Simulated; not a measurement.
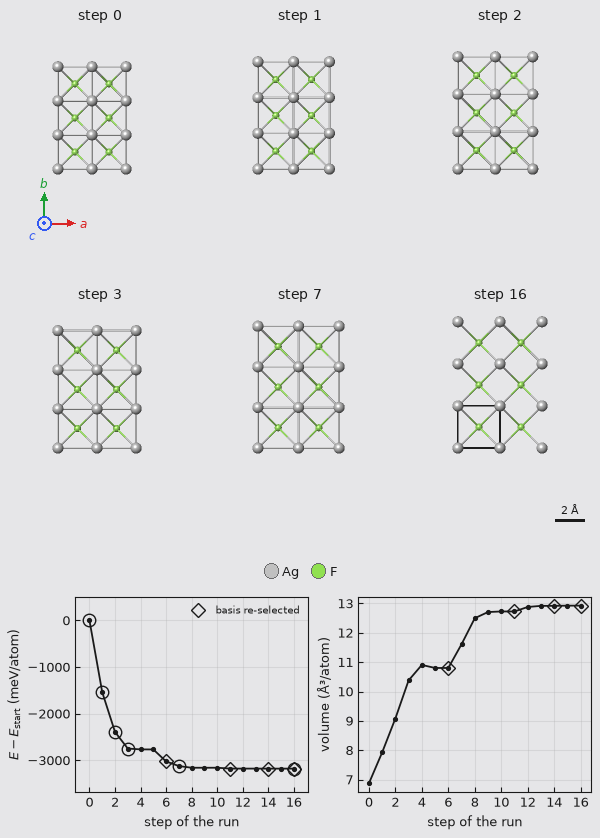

Frames of a relaxation of a crystal of AgF (built on the CsCl type), marked on the history of the run. Style: ball-and-stick. Shown: the cell of the calculation, repeated 2 × 3 × 1 with one cell outlined, along the c axis.

Level of theory: DFT, PBEsol, plane waves, PAW.

Input
```yaml
crystal:
  lattice:
    - [2.3949817072, 0.0, 0.0]
    - [0.0, 2.3949817072, 0.0]
    - [0.0, 0.0, 2.3949817072]
  atoms:
    - { symbol: Ag, position: [0.0, 0.0, 0.0] }
    - { symbol: F, position: [0.5, 0.5, 0.5] }
kpoints:
  mp_grid: { grid: [8, 8, 8] }
hamiltonian:
  xc: pbesol
scf:
  occupations: { method: fermi_dirac, width: 0.03 }
relax:
  f_tol: 0.01
  cell: {}
  max_steps: 120
```

Run as
```bash
dft run input.yaml --threads 2 --pin off --max-ram 2211MiB --backend cpu --events-out ev --progress --plain --runs-dir out
```

### Describe the path.

The atoms keep their places relative to the cell (all moves are under 0.005 Å). Cell: a = b = c 2.395 → 2.957 Å (+23.5 %). Volume +88.2 %. Among the contacts that change: Ag1–Ag1 2.395 → 2.957 Å, Ag1–F2 2.074 → 2.561 Å. The space group stays Pm-3m (No. 221). After 12 accepted moves (16 points after the start) the energy has fallen by 3177 meV per atom. All forces vanish by symmetry, so only the cell relaxes. Pressure: 316.55 GPa at the start and 0.00 GPa at the end. At 4 points the geometry stayed and the basis and grid were re-selected for the new cell (energy shift of 257 meV per atom at most each time). Energy changes below include the shifts from bases selected anew. From step 0 to 1: volume +15.3 %, energy −1539 meV per atom. From step 1 to 2: volume +14.6 %, energy −851 meV per atom. From step 2 to 3: volume +14.3 %, energy −356 meV per atom. From step 3 to 7: volume +11.9 %, energy −375 meV per atom. From step 7 to 16: volume +11.3 %, energy −55.2 meV per atom.

The PBEsol relaxation behind this (2 atoms in its input) took 8.1 s of wall time on 2 threads of Arm Neoverse V1, with a peak memory of 0.28 GiB. The host was shared, so the time is rough. The program was a development build.
